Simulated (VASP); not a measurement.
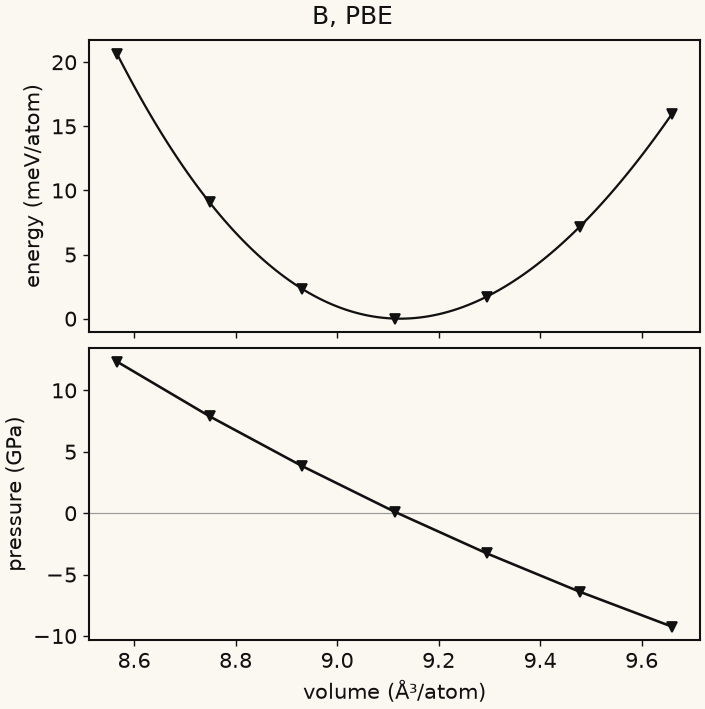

Plotted: energy and pressure against volume for B, space group Pmmn (No. 59).

The given structure:
```xyz
2
Lattice="1.6246 0.0000 0.0000 0.0000 2.8662 0.0000 0.0000 0.0000 3.9144" Properties=species:S:1:pos:R:3 pbc="T T T"
B     0.0000    1.4331    2.3849
B     0.8123    0.0000    1.5295
```

How it was computed, with VASP 6.6.1: plane-wave DFT, no spin polarisation; energies at scaled volumes of the given cell, shape and fractions fixed, counted from the fit's minimum, third-order Birch-Murnaghan fit. Level: PBE.

| setting | value |
| --- | --- |
| k mesh | 16×9×7 |
| occupations | Fermi–Dirac |
| smearing width | 0.05 eV |
| potentials | VASP PAW PBE potentials, recommended |
| wave cutoff | 520 eV |

### How stiff is the solid, and where is its volume at rest?

A third-order Birch–Murnaghan fit gives V0 = 9.12 Å³/atom, B0 = 177 GPa and B′ = 3.4.

### What does the pressure do across the range?

It falls from 12.34 GPa at volume 8.5664 Å³/atom to −9.24 GPa at 9.6600 Å³/atom, and changes sign near 9.12 Å³/atom.

Keep in mind: shape and atomic fractions are frozen while scaling, which makes layered, chain and framework solids too stiff.

Wall time of the runs with 2 atoms in the input: PBE equation of state (6 runs), 8 to 57 s each; PBE single point, 8.3 s. They ran on one MPI rank of Intel Xeon 6975P-C (Granite Rapids). Launch command: `mpirun -np 1 vasp_std > vasp.out`. The times give a sense of scale, and aren't a controlled comparison. The hosts were shared with other jobs.
